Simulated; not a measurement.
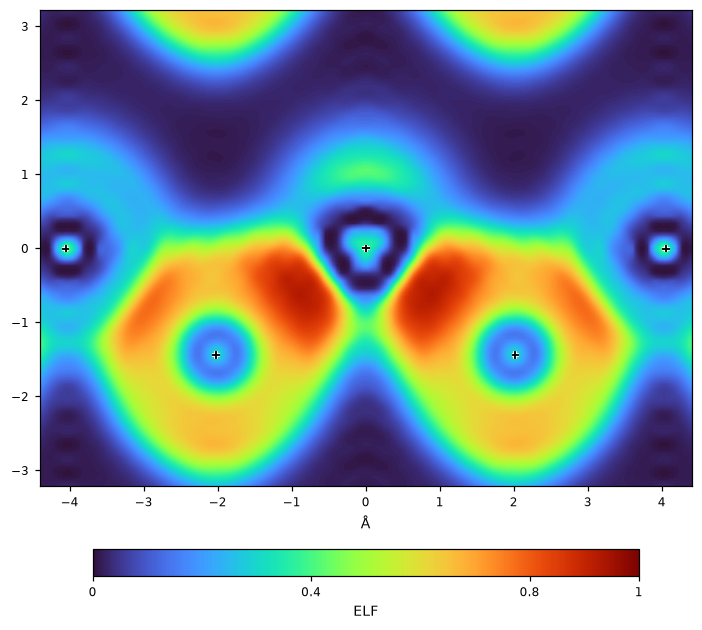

The ELF on a plane through atoms (crosses mark nuclei in the plane).

Method: DFT PBE, scalar-relativistic, plane waves, PAW.

Candidates:
A. Cd₄TeSe₃, a = 4.46 Å, b = 4.46 Å, c = 14.56 Å, α = 90.00°, β = 90.00°, γ = 120.00°. Space group P3m1; a structure generated by program, which may or may not match a known phase.
B. Al₃GaAs₄, a = 4.06 Å, b = 8.11 Å, c = 5.73 Å, α = 90.00°, β = 90.00°, γ = 90.00°. Space group Pmm2; a structure generated by program, which may or may not match a known phase.
C. Al₄CoNi₃, a = 2.85 Å, b = 2.85 Å, c = 11.48 Å, α = 90.00°, β = 90.00°, γ = 90.00°. Space group P4/mmm; a structure generated by program, which may or may not match a known phase; changed on purpose from its base cell (volume × 0.97, shape and atoms relaxed); computed pressure about 5 GPa in this cell; spin-polarised.

Question: Which candidate gave the map?

Answer: Candidate B: Al₃GaAs₄ on the (100) plane of the conventional cell, which holds Al, Ga and As. Al–As (2.48 Å): the ELF peaks at about 0.95 between the atoms (a shared electron pair). Ga–As (2.49 Å): the ELF peaks at about 0.80 between the atoms (localised, covalent bonding).

Wall time of the runs with 8 atoms in the input: PBE single point (2 runs), 52 to 83 s each on 4 threads of Intel Xeon 6975P-C (Granite Rapids); PBE fixed-volume relaxation, 3 min on 4 threads of Intel Xeon Platinum 8259CL (Skylake/Cascade Lake). Each time covers all that its run computed. The hosts were shared with other jobs. The program was a development build.
